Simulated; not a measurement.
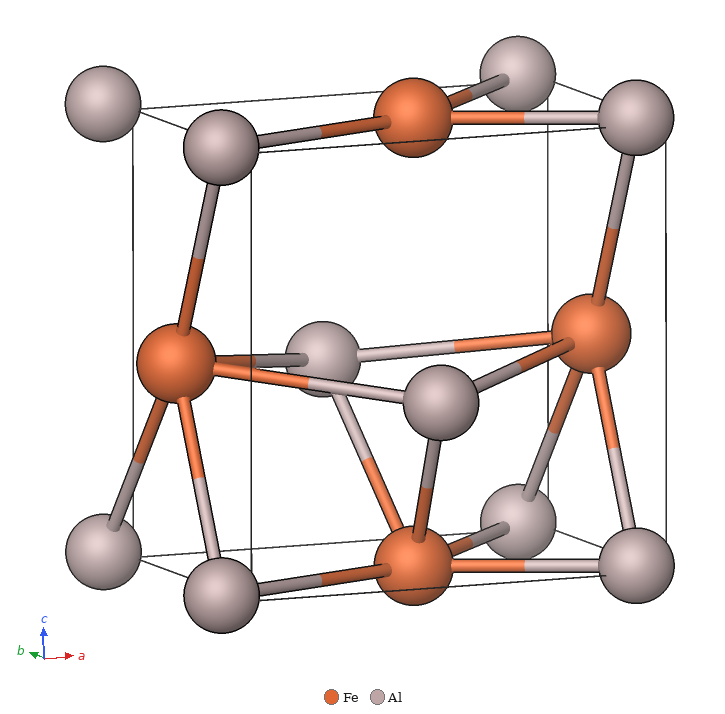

Ball-and-stick representation of a periodic structure, projected slightly off an axis. One simulation cell is framed, with atoms on its boundary repeated.

```xyz
4
Lattice="2.9131 -0.0280 -2.8719 -0.0112 2.9234 0.0169 2.9669 0.0057 2.9257" Properties=species:S:1:pos:R:3 pbc="T T T"
Fe    4.2141    1.3120   -1.2879
Fe    1.4956    1.2119   -1.4478
Al    2.7695    0.0649   -2.6503
Al    2.5315    2.8339   -0.0600
```

Computational set-up: unnamed code, DFT, PAW plane waves, r2SCAN+U, 500 eV cutoff, a 5×6×4 sampling of the Brillouin zone, Gaussian smearing of 0.093 eV, U_eff = 1.73 eV on Fe d, collinear spins.

### How large are the site moments, and how do they order?

In the lowest state found: ferrimagnetic (within this cell). Site moments: 1 Fe +2.2 μB and 1 Fe −1.9 μB. The net spin moment of the whole cell is 0.2 μB.

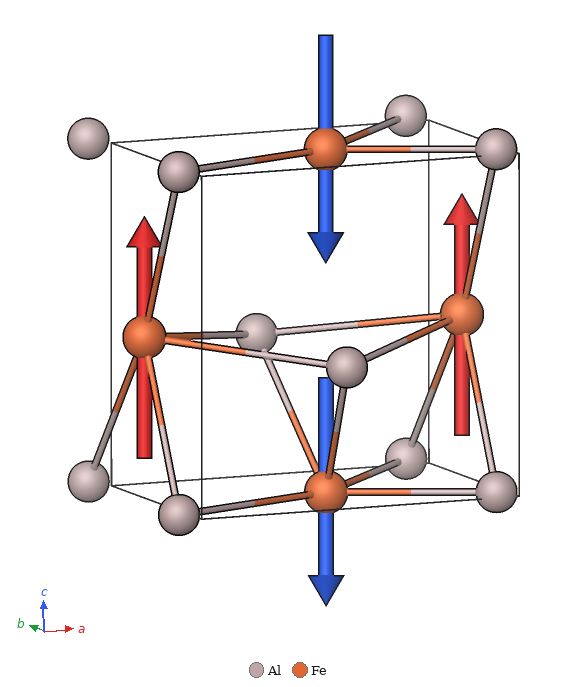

Arrows are the site magnetic moments above 0.25 μB; longer means larger, and red and blue are up and down (without spin-orbit coupling the axis itself is arbitrary).

Provenance: a known structure type with the cell strained and the atoms shaken on purpose; not relaxed. It was run through an electronic-structure code as a DFT input.

At this level of theory the cell isn't at rest (compressed, at 18 GPa and force components up to 4.8 eV/Å), so its distances can differ from those at equilibrium, the more so the softer the solid, and its magnetic state may change on relaxation.

Time and hardware: the run behind this (4 atoms in its input) took 3.6 min (wall time) on one thread of Intel Xeon Platinum 8259CL (Skylake/Cascade Lake). Launch command: `dft run input.yaml --threads 1 --pin off --max-ram 2560MiB --backend cpu --events-out ev --progress --plain --runs-dir out`. The host was shared with other jobs. The program was a development build.
